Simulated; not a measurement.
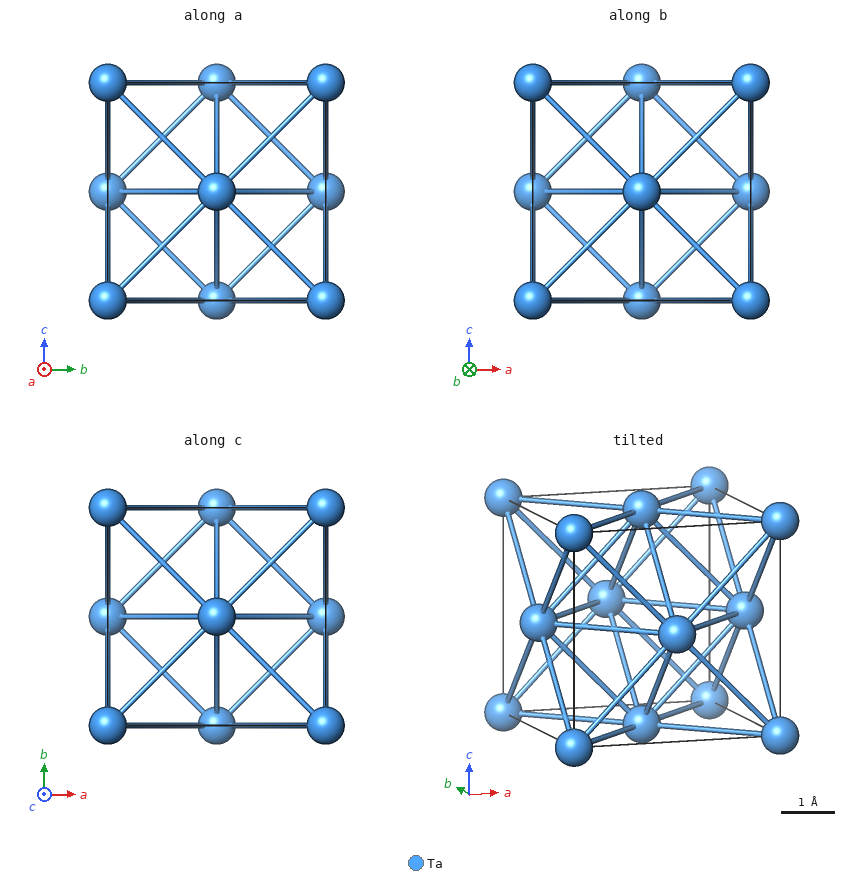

An orthographic ball-and-stick view of the structure, along the a axis, along the b axis, along the c axis and slightly off an axis. The edges of the conventional unit cell are marked.

Lattice parameters: a = 4.1703 Å, b = 4.1703 Å, c = 4.1703 Å, α = 90.000°, β = 90.000°, γ = 90.000°.

**Turn the picture into a CIF in P1 with every atom of the cell.**

```cif
data_structure
_symmetry_space_group_name_H-M 'P 1'
_symmetry_Int_Tables_number 1
_cell_length_a 4.1703
_cell_length_b 4.1703
_cell_length_c 4.1703
_cell_angle_alpha 90.000
_cell_angle_beta 90.000
_cell_angle_gamma 90.000
_cell_volume 72.53
loop_
_atom_site_label
_atom_site_type_symbol
_atom_site_fract_x
_atom_site_fract_y
_atom_site_fract_z
_atom_site_occupancy
Ta1 Ta 0.0000 0.0000 0.0000 1
Ta2 Ta 0.0000 0.5000 0.5000 1
Ta3 Ta 0.5000 0.0000 0.5000 1
Ta4 Ta 0.5000 0.5000 0.0000 1
```

Provenance: a structure type filled with this element by a generator (whether the element takes this form wasn't checked). Earlier steps of the study may have refined or changed the cell and positions. It went into a calculation with the program.

At this level of theory the cell isn't at rest (compressed, at 9 GPa), so its distances can differ from those at equilibrium, the more so the softer the solid.

Cost: the PBE single point behind this took 0.31 s of wall time on 4 threads (processor not recorded). The program was a development build.
